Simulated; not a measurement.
## Band-structure calculation, with input and output: Al

The run: band-structure calculation of Al (I4/mmm, 1 atom in the cell). Method and program: DFT PBE, scalar-relativistic, plane waves, PAW, no spin polarisation.

The structure was made by a generator, so it may or may not be a known phase. Figures and captions count atoms from 1; the log counts them from 0 in places.

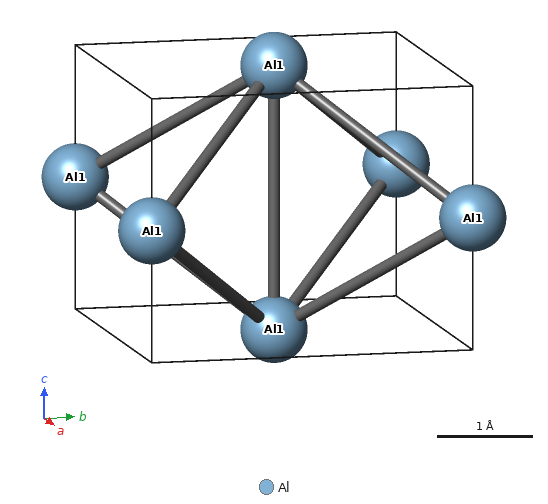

**Figure 1.** The structure (ball-and-stick view of the cell 2 times as large as that of the calculation, set on its symmetry axes, seen slightly off an axis; atoms are numbered from 1 in the order of the input). Near neighbours in the crystal (not all of them lie inside the picture): Al has 10 Al at 2.82 to 2.83 Å.

**Summary**

| quantity | value |
| --- | --- |
| outcome | converged |
| space group (tolerance 0.01 Å) | I4/mmm (139) |
| electrons treated | 3 |
| free energy | −537.4307 eV |
| Fermi energy | 7.579 eV |
| gap on the k-point mesh | none (metallic) |
| pressure | 0.02 GPa |
| largest force (length of the vector) | under 0.001 eV/Å |
| hardware | 1 thread of AMD EPYC (Zen 5), 192 GiB of memory available, shared host |
| wall time | 16 s |
| peak memory | 0.49 GiB |

**Input**
```yaml
crystal:
  lattice:
    - [-1.7367751077, 1.7367751077, 1.4093992063]
    - [1.7367751077, -1.7367751077, 1.4093992063]
    - [1.7367751077, 1.7367751077, -1.4093992063]
  atoms:
    - { symbol: Al, position: [0.5, 0.5, 0.0] }
basis:
  ecutwfc: 420
kpoints:
  mp_grid: { grid: [24, 24, 24] }
  band_path:
    path:
      - [[0.0, 0.0, 0.0], [0.0, 0.0, 0.5], [-0.5, 0.5, 0.5], [0.0, 0.0, 0.0], [0.41463451, 0.41463451, -0.41463451]]
      - [[-0.41463451, 0.58536549, 0.41463451], [-0.5, 0.5, 0.5]]
      - [[0.0, 0.0, 0.5], [0.25, 0.25, 0.25], [0.0, 0.5, 0.0], [0.0, 0.0, 0.0]]
    npoints: 14
hamiltonian:
  xc: pbe
scf:
  occupations: { method: gaussian, width: 0.1 }
  n_extra_bands: 6
output:
  forces: true
  stress: true
  eigenvalues: true
  populations: true
  dos: { projected: true, de: 0.02, nscf_kmesh: { grid: [29, 29, 29] } }
  bader: true
  write_density: true
  write_potential: true
  elf: true
  volumetric_format: npy
```

Run as:
```bash
dft run input.yaml --threads 1 --pin off --max-ram 3072MiB --backend cpu --events-out ev --progress --plain --runs-dir out
```

**Log**
```
scf.n_extra_bands = 6 over 2 filled bands (N_el = 3.0): the run solves 8 bands
Engine: dft, x86_64-unknown-linux-gnu
Pseudopotentials: kind: paw
Pseudopotential: Al, paw, valence charge 3, recommended cutoff 420 eV (normal), Al.paw
Functional definition: PBE
  parameter kappa = 0.804
  parameter beta = 0.06672455060314922
  exchange = pbe_x(kappa = kappa, mu = beta*pi^2/3)
  correlation = pbe_c(beta = beta)
Crystal: 1 atoms, lattice volume = 17.005 Å³
Basis set: ecut = 420 eV, 333 PW (Γ), exchange–correlation on 40×40×40 points (8 copies of the dense FFT grid, shifted against one another)
Bands: 8, of which v1, the nominal top of the filled ones, is band 2 counted from 1 (1 counted from 0)
Symmetry: 16 space group operations
Space group: I4/mmm (ITA 139), of the structure as read, at distance tolerance 2.6e-5 Å
k-points: 1063 of 13824
Non-local potential: Al, projectors of the file, l = 0: 2, l = 1: 2, l = 2: 1
PAW form: soft (Blöchl's): semilocal exchange-correlation on the pseudo side does not see the compensation charge
PAW one-centre angular grid: Al, 110 points (default); XC on 64 Gauss nodes
Initial density: superposition of atomic densities (neutral atoms: chi_scale 0, normalization atom), corrected by the library's trained network
Initial wavefunctions: pseudopotential atomic-orbital guess
Functional: x = pbe(κ = 0.804, μ = 0.2195149727645171), c = pbe(β = 0.06672455060314922)
SCF iter   1: F=—  HF=-537.430707 eV  |F-HF|=—  |Δ(HF+E_count)|=         —  Δρ=1.11e-3  dr2=1.84e-4  ethr=1.77e-3  ⟨swp⟩=4.7  Hψ=64665  notcnv=0  defer=46
preconditioner: auto → none  [metal: Δε(μ)=0.004 eV  Ē_g=16.063 eV  σ=0.100 eV  W_gap=0.02  n_scr=0 (ndim 8)  ℏωp=15.6 eV  f_vac=0.000  D(μ)=0.38/eV (n_scr^D=0)]
SCF iter   2: F=—  HF=-537.430689 eV  |F-HF|=—  |Δ(HF+E_count)|=   1.84e-5  Δρ=5.47e-4  dr2=4.35e-5  ethr=6.15e-6  ⟨swp⟩=1.2  Hψ=17187  notcnv=0  defer=51
SCF iter   3: F=—  HF=-537.430682 eV  |F-HF|=—  |Δ(HF+E_count)|=   7.36e-6  Δρ=3.67e-5  dr2=2.49e-7  ethr=1.45e-6  ⟨swp⟩=1.0  Hψ=6711  notcnv=0  defer=51
iter 4 did not close the SCF: its close was put off for the readings that it lacked (scf_convergence_deferred on its scf_iter line)
SCF iter   4: F=-537.430682 eV  HF=-537.430682 eV  |F-HF|=3.87e-9  |Δ(HF+E_count)|=   6.26e-8  Δρ=5.85e-6  dr2=2.18e-9  ethr=8.29e-9  ⟨swp⟩=1.2  Hψ=7003  notcnv=0  defer=51
iter 5 did not close the SCF: its close was put off for the readings that it lacked (scf_convergence_deferred on its scf_iter line)
SCF iter   5: F=-537.430682 eV  HF=-537.430682 eV  |F-HF|=2.14e-11  |Δ(HF+E_count)|=   4.07e-9  Δρ=5.05e-7  dr2=2.08e-11  ethr=7.26e-11  ⟨swp⟩=2.1  Hψ=8278  notcnv=0  defer=51
SCF iter   6: F=-537.430682 eV  HF=-537.430682 eV  |F-HF|=1.14e-13  |Δ(HF+E_count)|=  2.21e-11  Δρ=3.99e-8  dr2=2.48e-13  ethr=1.00e-12  ⟨swp⟩=5.5  Hψ=36349  notcnv=0
SCF 1 converged in 6 iterations: F = -537.430682 eV  dr2 = 2.48e-13
  greatest PAW one-centre occupation: 0.457 electrons in one spin orbital (limit 2), on the Al atom at site 0 (counted from 0), in its partial waves of l = 0
```

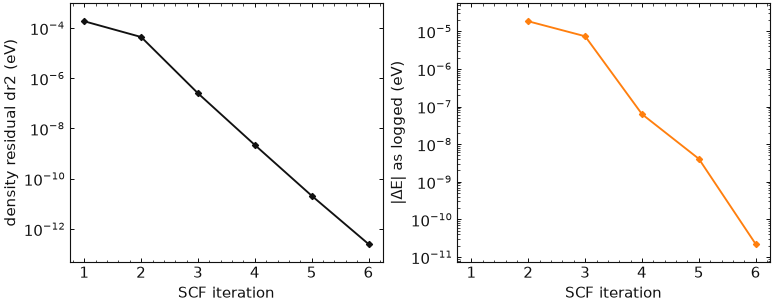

**Figure 2.** Convergence of the self-consistent field: density residual dr2 and size of the energy change against the SCF iteration. The residual falls at every step.

```
NSCF: frozen V_eff on 115 k-points
NSCF: frozen V_eff on 1800 k-points
SCF converged after 6 iterations
Free energy (F): -537.430682 eV
Harris-Foulkes:  -537.430682 eV  (|F-HF|=1.14e-13)
Internal energy: -537.428781 eV  (E = F + TS)
E sigma→0 (E₀):  -537.429731 eV
Entropy (-TS):   -0.001901 eV (-1.901 meV/atom)
Fermi energy:    7.579119 eV
--- Per-component energies (eV) ---
  E_band       = 9.847046
  E_kinetic    = 22.376820
  E_local      = 9.166642  (includes V_loc(G=0)·N_el)
  E_nonlocal   = 10.444955
  E_hartree    = 0.118975
  E_xc         = -39.562117
  E_vxc        = -28.724129  (∫ρ·V_xc dr)
  E_paw        = -467.325845  (= ΣΔE_a)
  E_vpaw       = -3.655190  (= ΣTr[D̂ρ^β])
  E_aug_tail   = -0.000002  (compensation charges beyond the density's cutoff)
  E_ewald      = -72.648209
  E_smearing   = -0.001901  (= −TS)
  E_closure    = 0.000000  (closes the sum)
  Σ components = -537.430682   (vs F -537.430682, Δ=0.00e0)
--- Forces (eV/Å), atoms counted from 1 ---
  atom   1  Al     0.00000000     0.00000000    -0.00000000
  max |Σ_I F_I| component: 4.93e-32 eV/Å
--- Stress (GPa, compression-positive) ---
        0.015963      -0.000000      -0.000000
       -0.000000       0.015963       0.000000
        0.000000       0.000000       0.017859
  P = ⅓ Tr σ = 0.0166 GPa (0.166 kbar)
--- Band table (eV; the first three rows and the last of 1063) ---
  k-point 0: bands = ["-3.2994", "17.7378", "19.7143", "19.7143", "20.7240", "22.9557", "22.9557", "24.0654"]
  k-point 1: bands = ["-3.2569", "17.0780", "19.6456", "19.7453", "21.3641", "22.5894", "22.8305", "24.4976"]
  k-point 2: bands = ["-3.1295", "15.7469", "19.6662", "19.8375", "21.9939", "22.3402", "22.4993", "25.2893"]
  k-point 1062: bands = ["7.7299", "7.7299", "9.1214", "9.6803", "13.8998", "15.8429", "32.2733", "32.2733"]
--- Löwdin populations: 1 site ---
  site symbol       q [e]
     0     Al      2.9548
  spilling = 0.015074 (of n_electrons = 3.000000)
--- Bader charges: 1 site ---
  site symbol  charge [e]  shift [e]
     0     Al      0.0000     0.0000
  estimated error of the sums over rays = 1.0e-7 e
```

**File bader_charges.tsv**
```
# site	symbol	x_ang	y_ang	z_ang	partial_charge_e	electrons	volume_ang3	relative_density_drop	shared_charge_e	partial_wave_shift_e
# quadrature_error_electrons = 1.0e-7
0	Al	0.0000	0.0000	1.4094	0.00000	13.00000	17.01	-	0.00000	0.00000
```

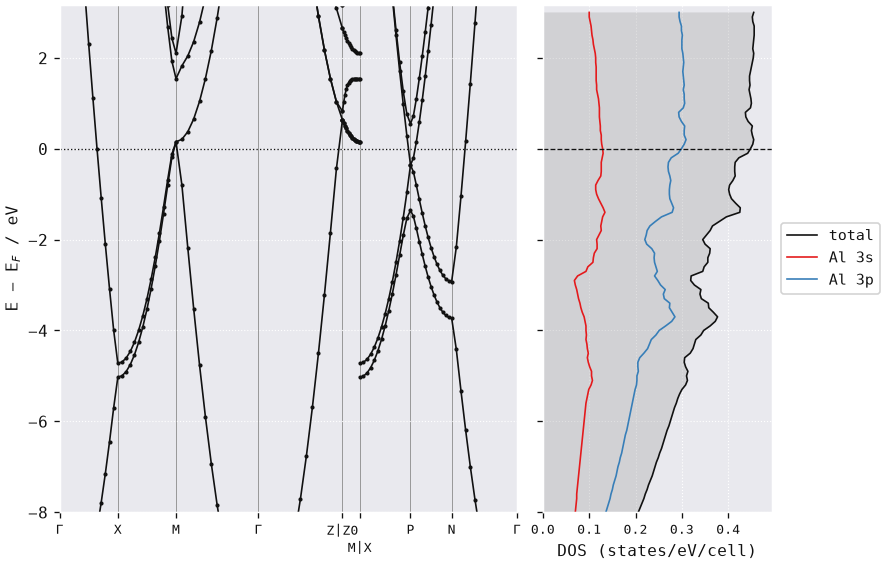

**Figure 3.** Band structure along Γ–X–M–Γ–Z|Z0–M|X–P–N–Γ and density of states (projected on Löwdin-orthogonalised atomic shells), with energies from the Fermi level. Bands cross the Fermi level: a metal at this level of theory.

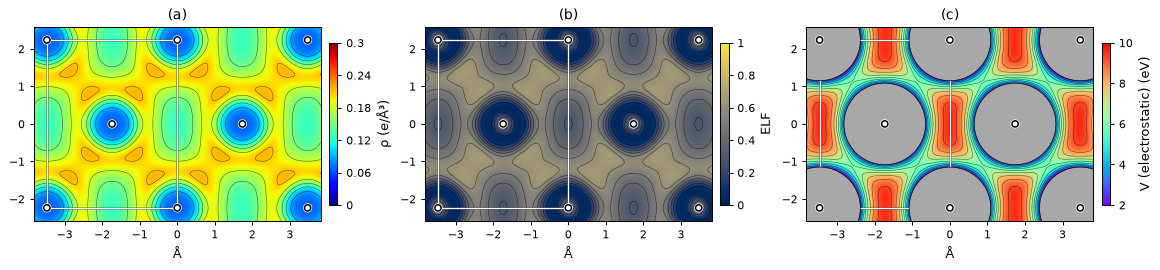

**Figure 4.** (a) valence electron density; (b) ELF; (c) electrostatic potential energy of an electron on the (011̄) plane of the conventional cell. Circles mark the nuclei in the plane (Al). Grey discs, where drawn, cover atomic cores. The plane passes through Al nuclei. Al–Al (2.83 Å): the density is about 0.2 e/Å³ at the midpoint; the ELF peaks at about 0.65 between the atoms. Away from the nuclei the density in this plane falls to 0.13 e/Å³ at its lowest. Outside the cores the potential energy rises away from the atoms and is highest about 1.7 Å from the nearest atoms; outside the discs it spans about 7 eV, and its zero is arbitrary. In a PAW calculation such maps are meaningful between the atoms, not at the nuclei.

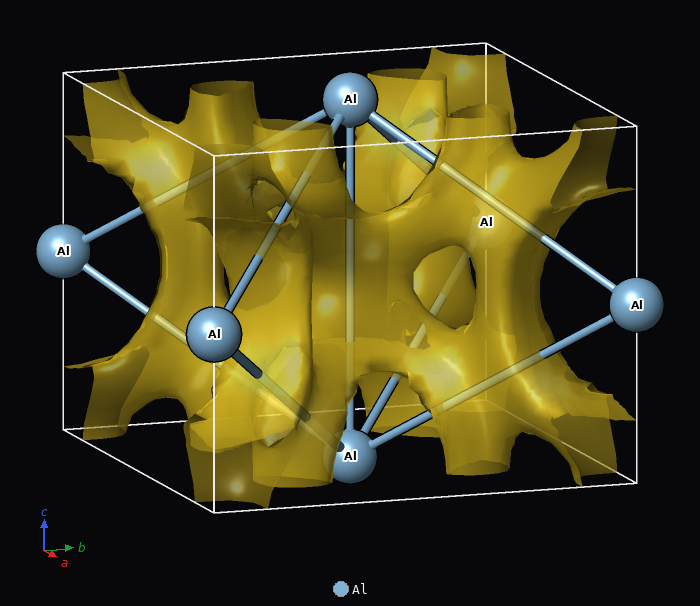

**Figure 5.** Isosurface of the ELF at 0.6 (yellow), seen slightly off an axis. Only the valence region is drawn (cores and ρ < 0.01 e/Å³ removed). Sticks mark near contacts. The outline is the cell set on symmetry axes. Profiles from the grid: Al–Al (2.82 Å): the ELF peaks at about 0.65 between the atoms.
